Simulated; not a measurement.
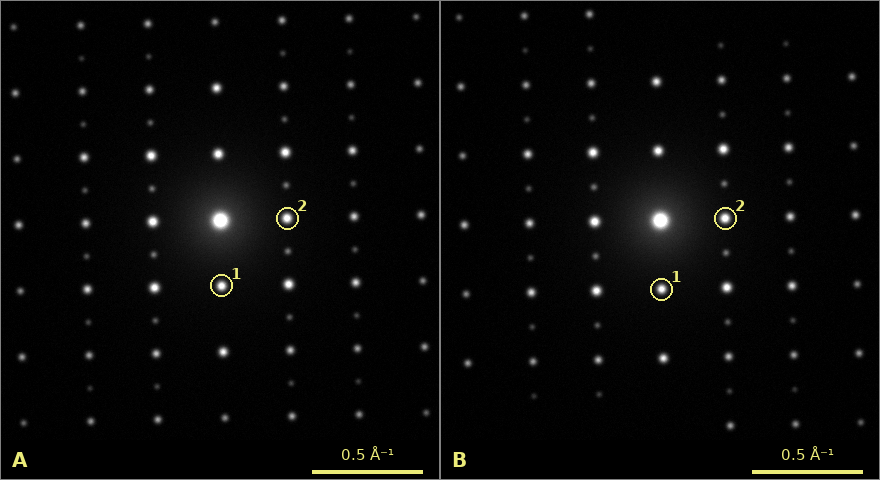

Kinematic electron diffraction patterns (200 kV, B = 0.5 Å², same scale) along [010] of the run's own cell, for the start and the end of one relaxation of BaO with the program, DFT PBEsol, scalar-relativistic, plane waves, PAW. k mesh 9×9×6. The start is a generated model structure, and the relaxation ends in the nearest stationary point of its symmetry, not necessarily the ground state. Spot 1 is 0 0 -2 and spot 2 is -1 0 0 in both.

Start structure:

```
CELL_PARAMETERS angstrom
3.88232 0.00000 0.00000
-1.94116 3.36219 0.00000
0.00000 0.00000 6.33980
ATOMIC_POSITIONS crystal
Ba 0.00000 0.00000 0.00000
O 0.33333 0.66667 0.25000
Ba 0.00000 0.00000 0.50000
O 0.66667 0.33333 0.75000
```

Q: Which pattern belongs to the start structure, and which to the relaxed one?

A: B is the start: its cell gives d(1) = 3.170 Å, d(2) = 3.362 Å and an angle of 90.0°. A is the relaxed structure, with d(1) = 3.322 Å (+4.8 %), d(2) = 3.267 Å (-2.8 %) and 90.0°.

Q: Summarise the relaxation behind the change.

A: The volume changed by -1.1 % to 20.47 Å³ an atom; the fractional coordinates hardly changed; the space group stayed P6_3/mmc (No. 194); the free energy fell by 35 meV an atom. Relaxed cell: a = 3.773 Å, b = 3.773 Å, c = 6.643 Å, α = 90.00°, β = 90.00°, γ = 120.00°.

Cost: the PBEsol cell relaxation behind this (4 atoms in its input) took 37 s of wall time on one thread of Intel Xeon Platinum 8259CL (Skylake/Cascade Lake), with a peak memory of 0.51 GiB. Command: `dft run input.yaml --threads 1 --pin off --max-ram 2560MiB --backend cpu --events-out ev --progress --plain --runs-dir out`. The host was shared, so the time is rough. The program was a development build.
